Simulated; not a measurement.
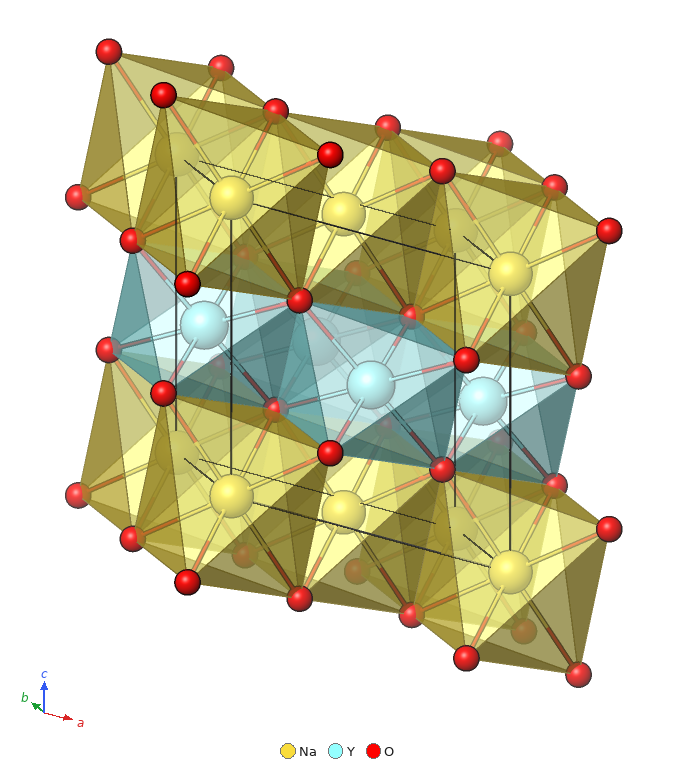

Polyhedral drawing of the structure, looking slightly off an axis. The conventional unit cell is outlined; an atom on or near a face, edge or corner is repeated at each equivalent position. Some neighbours outside the box are added.

NaYO$_{2}$, space group C2/m (No. 12), a = 5.894 Å, b = 3.216 Å, c = 5.837 Å, α = 90.00°, β = 109.67°, γ = 90.00°. The model was built from a structure type filled with these elements by a generator (whether the compound takes this form wasn't checked). The cell was then strained or its atoms displaced on purpose. A calculation with the program used it as input.

This one geometry was computed with an electronic-structure code (DFT, plane waves, PAW) at three levels of theory: PBE, r2SCAN and HSE06. It was relaxed with r2SCAN and then strained.

> Which level gives the highest pressure at this volume, and what does that say about its equilibrium volume?

Highest: PBE (9.4 GPa), which points to the largest equilibrium volume. Lowest, with the smallest volume: HSE06 (6.4 GPa). Levels within 0.5 GPa of each other can't be told apart.

> How does the band gap change with the level of theory?

PBE: a gap of 4.27 eV, indirect; r2SCAN: a gap of 4.82 eV, indirect; HSE06: a gap of 5.88 eV, indirect.

> Collect the results in a table.

| level | cutoff (eV) | k-mesh of the run's cell | gap (eV) | pressure (GPa) |
| --- | --- | --- | --- | --- |
| PBE | 420 | 8×8×8 | 4.27 | 9.4 |
| r2SCAN | 500 | 8×8×8 | 4.82 | 7.0 |
| HSE06 | 420 | 6×6×6 | 5.88 | 6.4 |

Gaps are taken on the k-mesh or band path of each run.

Wall-clock times with 4 atoms in the input: PBE single point, 2.5 s; r2SCAN single point, 7.2 s; HSE06 single point, 87 s. They ran on 4 threads (processor not recorded). This isn't a like-for-like benchmark. The program was a development build.
